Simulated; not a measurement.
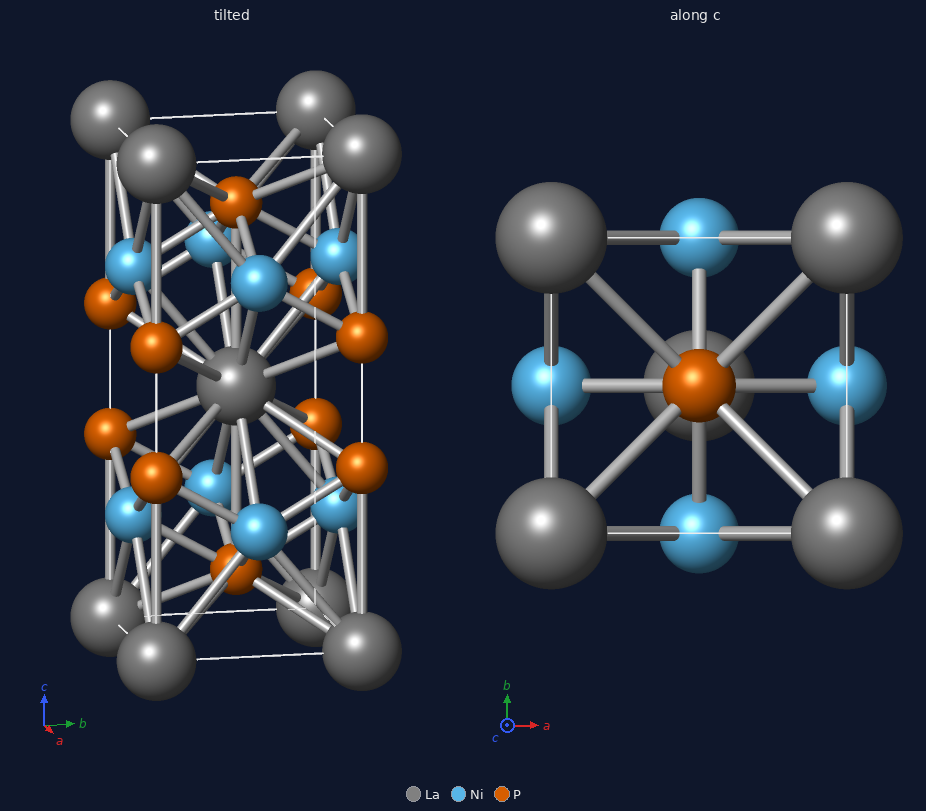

The figure gives a ball-and-stick picture of the atoms, viewed slightly off an axis and along the c axis. The box is the conventional unit cell; atoms on or close to its faces, edges and corners are drawn wherever they repeat.

LaNi2P2, ThCr₂Si₂ type, space group I4/mmm (No. 139), a = 4.007 Å, b = 4.007 Å, c = 9.680 Å, α = 90.00°, β = 90.00°, γ = 90.00°. The structure comes from a structure type known for this compound. Earlier steps of the study, as a rule a relaxation of our own, may have changed the cell and positions, so they can lie some per cent off the listed ones. The program was used for an electronic-structure calculation on it.

This one geometry was computed with an electronic-structure code (DFT, plane waves, PAW) at four levels of theory: PBE with spin-orbit coupling, r2SCAN, PBEsol and LDA.

**Which level gives the highest pressure at this volume, and what does that say about its equilibrium volume?**

Highest: PBE with spin-orbit coupling (0.0 GPa), which points to the largest equilibrium volume. Lowest, with the smallest volume: LDA (-8.9 GPa). Levels within 0.5 GPa of each other can't be told apart.

**How does the band gap change with the level of theory?**

All levels give a metal.

**Collect the results in a table.**

| level | cutoff (eV) | k-mesh of the run's cell | gap (eV) | pressure (GPa) | absolute moment (μB/atom) |
| --- | --- | --- | --- | --- | --- |
| PBE with spin-orbit coupling | 420 | 10×10×10 | metal | 0.0 | 0.00 |
| r2SCAN | 500 | 10×10×10 | metal | -1.7 | 0.00 |
| PBEsol | 420 | 10×10×10 | metal | -5.6 | 0.00 |
| LDA | 420 | 10×10×10 | metal | -8.9 | 0.00 |

Gaps are taken on the k-mesh, the band path or extra points of each run.

Wall time of the runs with 5 atoms in the input: LDA single point, 13 s; PBEsol single point, 14 s; r2SCAN single point, 48 s; PBE single point with spin-orbit coupling, 2 min. They ran on 4 threads of Arm Neoverse V2. Launch command: `dft run input.yaml --threads 4 --pin off --max-ram 8192MiB --backend cpu --events-out ev --progress --plain --runs-dir out`. The times give a sense of scale, and aren't a controlled comparison. The hosts were shared, so the times are rough. The program was a development build.
